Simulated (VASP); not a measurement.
# What a change does: single-point calculation on Ni

System: Ni (Im-3m, 1 atom in the cell).
Method of run A: Kohn-Sham DFT of a periodic cell, PBEsol, VASP PAW PBE potentials, recommended, spin-polarised (VASP 6.6.1).

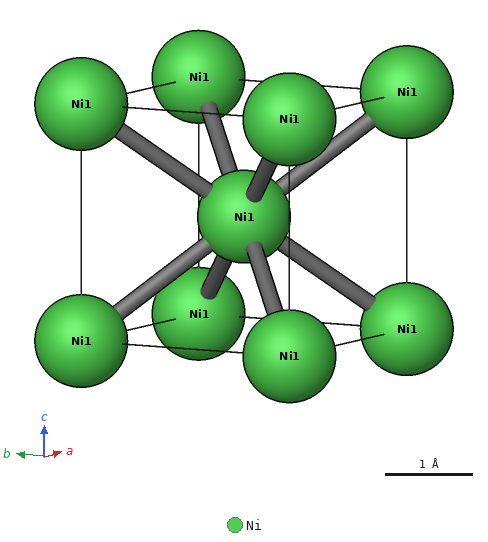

Figure 1. The structure as given in the input (ball-and-stick view of the cell 2 times as large as that of the calculation, set on its symmetry axes, seen at an oblique angle; atoms are numbered from 1 in the order of the input). Near neighbours in the crystal (not all of them lie inside the picture): Ni has 8 Ni at 2.39 Å.

## INCAR, run A
```
PREC     = Accurate       # precision mode
ENCUT    = 700            # plane-wave cutoff, eV
EDIFF    = 1E-6           # SCF threshold, eV
ISMEAR   = 0              # smearing method
SIGMA    = 0.1            # smearing width, eV
LREAL    = False          # projectors in reciprocal space
LASPH    = True           # aspherical terms in the spheres
NELM     = 150            # most SCF steps
ALGO     = Normal         # electronic algorithm
ISIF     = 2              # what is computed and relaxed
LWAVE    = False          # write WAVECAR
LCHARG   = False          # write CHGCAR
ISPIN    = 2              # spin polarisation
MAGMOM   = 1              # initial moments
LORBIT   = 11             # projections on sites
LMAXMIX  = 4              # l up to which the mixer works
GGA      = PS             # functional
NBANDS   = 15             # bands
```

## KPOINTS, run A
```
Automatic mesh
0
Gamma
  20 20 20
```

## POSCAR, run A
```
Ni
1.0
   -1.3777400000      1.3777400000      1.3777400000
    1.3777400000     -1.3777400000      1.3777400000
    1.3777400000      1.3777400000     -1.3777400000
Ni
1
Direct
    0.0000000000      0.0000000000      0.0000000000
```

Launched with:
```bash
cat potpaw_PBE.64/Ni/POTCAR > POTCAR
mpirun -np 1 vasp_std > vasp.out
```

Hardware: 1 thread of Intel Xeon (Granite Rapids), 64 GiB of memory available, shared host.

## OSZICAR and lines of OUTCAR (run A)
```
N       E                     dE             d eps       ncg     rms          rms(c)
DAV:   1     0.380363637094E+02    0.38036E+02   -0.51536E+03 16446   0.108E+03
DAV:   2    -0.539363481834E+01   -0.43430E+02   -0.40503E+02 17208   0.189E+02
DAV:   3    -0.715326080905E+01   -0.17596E+01   -0.17403E+01 19036   0.353E+01
DAV:   4    -0.716349238374E+01   -0.10232E-01   -0.10229E-01 18394   0.262E+00
DAV:   5    -0.716359629424E+01   -0.10391E-03   -0.10391E-03 19698   0.240E-01    0.108E+01
DAV:   6    -0.634641645899E+01    0.81718E+00   -0.13201E+01 22003   0.410E+01    0.545E+00
DAV:   7    -0.605769388711E+01    0.28872E+00   -0.21246E+00 20220   0.148E+01    0.201E+00
DAV:   8    -0.604003377322E+01    0.17660E-01   -0.29986E-02 20844   0.117E+00    0.927E-01
DAV:   9    -0.603770655172E+01    0.23272E-02   -0.12358E-03 25408   0.197E-01    0.260E-01
DAV:  10    -0.603717442184E+01    0.53213E-03   -0.42145E-04 25480   0.106E-01    0.361E-02
DAV:  11    -0.603717506727E+01   -0.64543E-06   -0.11283E-05 20079   0.199E-02    0.168E-02
DAV:  12    -0.603717579730E+01   -0.73004E-06   -0.32653E-06 18520   0.135E-02
   1 F= -.60371758E+01 E0= -.60333367E+01  d E =-.767828E-02  mag=     0.5381
[... from OUTCAR:]
  free energy    TOTEN  =        -6.03717580 eV
  energy without entropy =       -6.02949752  energy(sigma->0) =       -6.03333666
 E-fermi :   9.6165     XC(G=0): -13.6648     alpha+bet :-17.1225
  free  energy   TOTEN  =        -6.0371757973 eV
  energy  without entropy=       -6.0294975162  energy(sigma->0) =       -6.03333666
```

For run B the input was changed thus:
```diff
-ENCUT    = 700            # plane-wave cutoff, eV
+ENCUT    = 520            # plane-wave cutoff, eV
-GGA      = PS             # functional
+METAGGA  = R2SCAN         # meta-GGA
+LMIXTAU  = True
```

How does run B compare with run A?

The total energies belong to different methods, so their difference says nothing on which is more stable or more accurate. The net moment of the cell goes from 0.54 to 0.61 μB. The pressure goes from 0.09 to 2.72 GPa. The functional changes from PBEsol to R2SCAN. The SCF takes 15 iterations against 12. The plane waves at Γ go from 466.0 to 321.0. On the same kind of shared host run B took about 3.7 times as long.

## OSZICAR and lines of OUTCAR (run B)
```
N       E                     dE             d eps       ncg     rms          rms(c)
DAV:   1     0.269328686075E+02    0.26933E+02   -0.42876E+03 16209   0.891E+02
DAV:   2    -0.125275441966E+02   -0.39460E+02   -0.36709E+02 17180   0.169E+02
DAV:   3    -0.140609041561E+02   -0.15334E+01   -0.15158E+01 19210   0.330E+01
DAV:   4    -0.140690612018E+02   -0.81570E-02   -0.81553E-02 19058   0.231E+00
DAV:   5    -0.140691336547E+02   -0.72453E-04   -0.72452E-04 19834   0.194E-01    0.106E+01
DAV:   6    -0.123175676081E+02    0.17516E+01   -0.21028E+01 21989   0.516E+01    0.799E+00
DAV:   7    -0.118518228553E+02    0.46574E+00   -0.62327E+00 18582   0.218E+01    0.246E+00
DAV:   8    -0.118371020246E+02    0.14721E-01   -0.36206E-02 18523   0.178E+00    0.151E+00
DAV:   9    -0.118324367411E+02    0.46653E-02   -0.55937E-02 21639   0.217E+00    0.374E-01
DAV:  10    -0.118341861817E+02   -0.17494E-02   -0.20439E-02 18257   0.112E+00    0.233E-01
DAV:  11    -0.118341035360E+02    0.82646E-04   -0.65988E-03 19651   0.774E-01    0.571E-02
DAV:  12    -0.118340882697E+02    0.15266E-04   -0.88225E-05 18139   0.119E-01    0.169E-02
DAV:  13    -0.118341040466E+02   -0.15777E-04   -0.10076E-04 20446   0.692E-02    0.155E-02
DAV:  14    -0.118341029661E+02    0.10805E-05   -0.36576E-06 16009   0.191E-02    0.788E-03
DAV:  15    -0.118341026368E+02    0.32930E-06   -0.49968E-06 13770   0.179E-02
   1 F= -.11834103E+02 E0= -.11831614E+02  d E =-.497804E-02  mag=     0.6110
[... from OUTCAR:]
  free energy    TOTEN  =       -11.83410264 eV
  energy without entropy =      -11.82912460  energy(sigma->0) =      -11.83161362
 E-fermi :   9.6643     XC(G=0): -14.6303     alpha+bet :-17.1225
  free  energy   TOTEN  =       -11.8341026368 eV
  energy  without entropy=      -11.8291245993  energy(sigma->0) =      -11.83161362
```

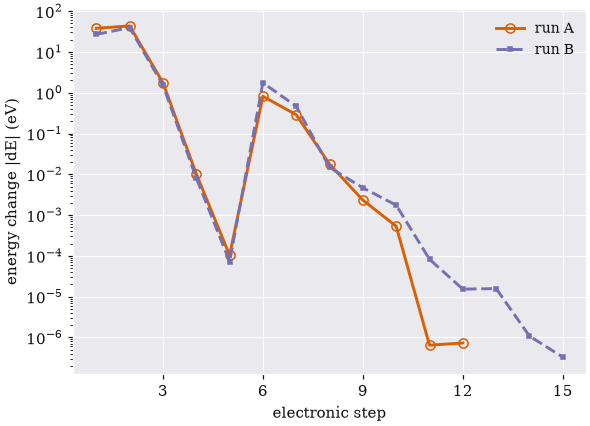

Figure 2. Convergence of the two runs: energy change |dE| against the electronic step. Run A takes 12 steps in all, and run B takes 15.

## The two runs side by side

```csv
quantity,run A,run B
outcome,converged,converged
free energy per atom (eV),−6.0372,−11.8341
"energy per atom, smearing taken to zero (eV)",−6.0333,−11.8316
gap on the mesh (eV),0.00,0.00
net moment of the cell (μB),0.54,0.61
pressure (GPa),0.09,2.72
largest force (eV/Å),0.000,0.000
SCF iterations,12,15
irreducible k-points,256,256
plane waves at Γ,466,321
```

Wall time of the runs: PBEsol single point, 42 s; r2SCAN single point, 2.6 min. They ran on one MPI rank of Intel Xeon 6975P-C (Granite Rapids). Each time covers all that its run computed. The machines were shared with other jobs, which can slow a run.
